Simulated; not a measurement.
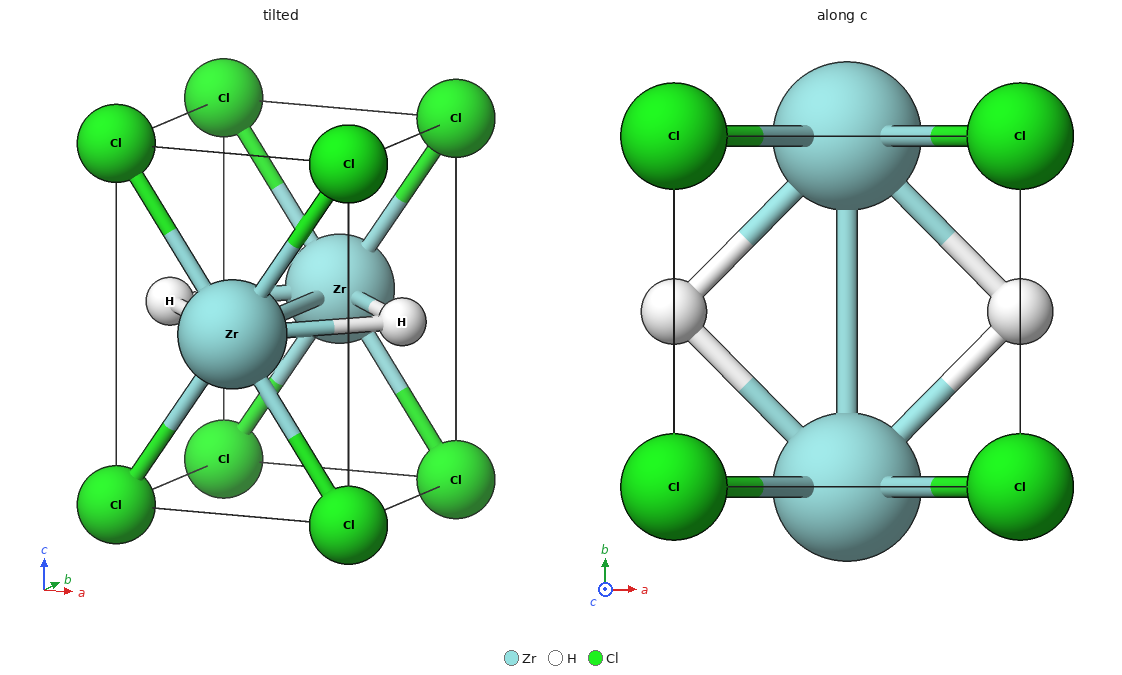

An orthographic ball-and-stick view of the structure, slightly off an axis and along the c axis. One conventional unit cell is outlined, and atoms on its boundary appear in each equivalent place. Cell: a = 3.12 Å, b = 3.16 Å, c = 4.50 Å, α = 90.00°, β = 90.00°, γ = 90.00°.

Starting structure: a structure type filled with these elements by a generator (whether the compound takes this form wasn't checked). Earlier steps of the study may have refined or changed the cell and positions. The program was used for an electronic-structure calculation on it.

> In words:

The structure is one of ZrHCl. Space group Pmmm (No. 47), lattice primitive orthorhombic. One cell contains 1 Zr, 1 H, 1 Cl, 3 atoms in all. Each Zr atom is coordinated by four Zr, four H and four Cl (about 3.1 Å to Zr, 2.2 Å to H, 2.7 Å to Cl). About every H there are four Zr in a square planar arrangement at about 2.2 Å. Cl is linked to four Zr at about 2.7 Å. The bonds build a three-dimensional framework.

Method used: DFT PBE, scalar-relativistic, plane waves, PAW. It ran with wavefunction cutoff 420 eV, the zone sampled with 14×14×10 points, Gaussian smearing of 0.1 eV, no spin polarisation.

> Predict the gap.

No gap: in this calculation bands cross the Fermi level.

> What are the atomic charges by Bader's partition?

Zr +1.33 e; H -0.58 e; Cl -0.75 e.

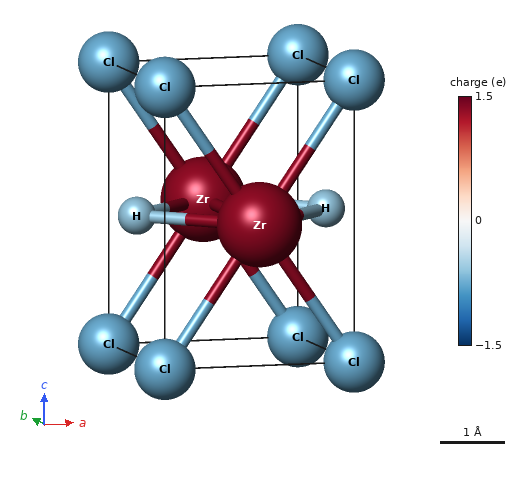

The atoms coloured by those charges. The run's cell of 3 atoms is drawn.

> Is the structure relaxed at this level of theory?

Yes. All forces vanish to within 0.01 eV/Å. The pressure is 0.0 GPa, close to zero.

Timing: the PBE single point behind this (3 atoms in its input) took 36 s of wall time on one thread of Intel Xeon Platinum 8488C (Sapphire Rapids), with a peak memory of 0.62 GiB. Command: `dft run input.yaml --threads 1 --pin off --max-ram 2560MiB --backend cpu --events-out ev --progress --plain --runs-dir out`. The host was shared, and the program was a development build.
